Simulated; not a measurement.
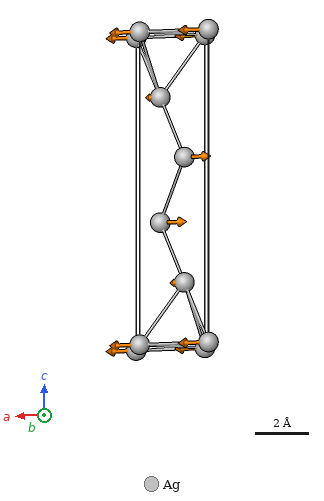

One vibrational mode of a crystal of Ag (a generated structure) at the zone centre. The orange arrows are the displacements of the atoms (eigenvector over the root of the mass), of arbitrary overall length and sign. Style: ball-and-stick. Shown: the cell of the calculation, from a free direction.

These are results of an electronic-structure code, DFT PBE, scalar-relativistic, plane waves, PAW, not measurements.

Input
```yaml
crystal:
  lattice:
    - [2.9418258606, 0.0, 0.0]
    - [-1.4709129303, 2.5476959288, 0.0]
    - [0.0, 0.0, 11.9217509026]
  atoms:
    - { symbol: Ag, position: [0.6666666667, 0.3333333333, 0.8003713948] }
    - { symbol: Ag, position: [0.0, 0.0, 0.0] }
    - { symbol: Ag, position: [0.3333333333, 0.6666666667, 0.1996286052] }
    - { symbol: Ag, position: [0.6666666667, 0.3333333333, 0.3997290775] }
    - { symbol: Ag, position: [0.3333333333, 0.6666666667, 0.6002709225] }
basis:
  ecutwfc: 420
kpoints:
  mp_grid: { grid: [12, 12, 4] }
hamiltonian:
  xc: pbe
scf:
  occupations: { method: fermi_dirac, width: 0.15 }
output:
  eigenvalues: true
phonons:
  method: dfpt
  eigenvectors: true
```

Command:
```bash
dft run input.yaml --threads 1 --pin off --max-ram 2560MiB --backend cpu --events-out ev --progress --plain --runs-dir out
```

The frequencies depend somewhat on the k-mesh and the smearing.

**Describe the mode and give its frequency.**

This is the E_u mode (doubly degenerate; one member of the set is drawn) at 5.1 meV, the lowest optical level, infrared-active by symmetry. All motion is along a; atoms of one kind move against one another, with no net shift of their sublattice. In this calculation the crystal has no gap, so free carriers would screen its infrared response.

Timing: the PBE phonon run behind this took 15 min of wall time on one thread of Intel Xeon at 2.7 GHz, with a peak memory of 1.8 GiB. The host was shared, so the time is rough. The program was a development build.
